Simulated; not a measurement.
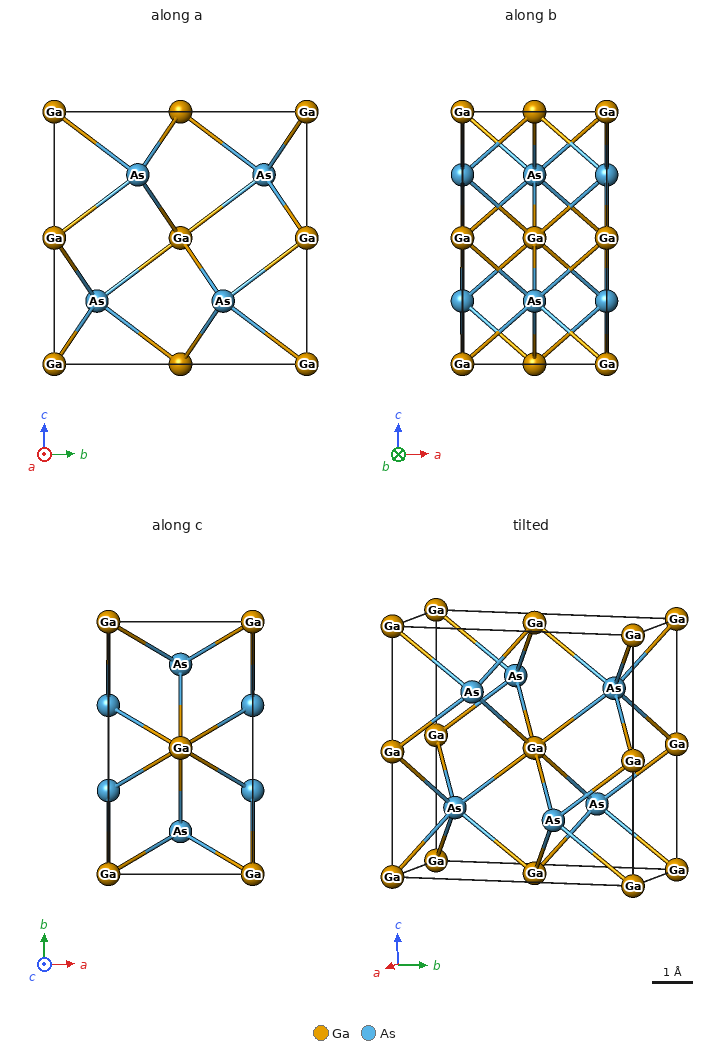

The image is a ball-and-stick drawing of a crystal, viewed along the a axis, along the b axis, along the c axis and slightly off an axis. One unit cell is framed, with atoms on its boundary repeated.

Lattice parameters: a = 3.6631 Å, b = 6.4138 Å, c = 6.4152 Å, α = 90.000°, β = 90.000°, γ = 89.983°.

### Transcribe the picture into a CIF in P1 with every atom of the cell, with free fractional coordinates to two decimals.

```cif
data_structure
_symmetry_space_group_name_H-M 'P 1'
_symmetry_Int_Tables_number 1
_cell_length_a 3.6631
_cell_length_b 6.4138
_cell_length_c 6.4152
_cell_angle_alpha 90.000
_cell_angle_beta 90.000
_cell_angle_gamma 89.983
_cell_volume 150.72
loop_
_atom_site_label
_atom_site_type_symbol
_atom_site_fract_x
_atom_site_fract_y
_atom_site_fract_z
_atom_site_occupancy
Ga1 Ga 0.00 0.00 0.00 1
Ga2 Ga 0.00 0.00 0.50 1
As1 As 0.50 0.17 0.25 1
As2 As 0.00 0.33 0.75 1
Ga3 Ga 0.50 0.50 0.00 1
Ga4 Ga 0.50 0.50 0.50 1
As3 As 0.00 0.67 0.25 1
As4 As 0.50 0.83 0.75 1
```

The initial geometry was a structure type filled with these elements by a generator (whether the compound takes this form wasn't checked). It is drawn as it came out of a relaxation with DFT, PBEsol, plane waves, PAW.

Time and hardware: the PBEsol relaxation behind this (8 atoms in its input) took 4.5 min on 2 threads of Arm Neoverse V2, with a peak memory of 0.81 GiB. The command was `dft run input.yaml --threads 2 --pin off --max-ram 2211MiB --backend cpu --events-out ev --progress --plain --runs-dir out`. The host was shared, so the time is rough. The program was a development build.
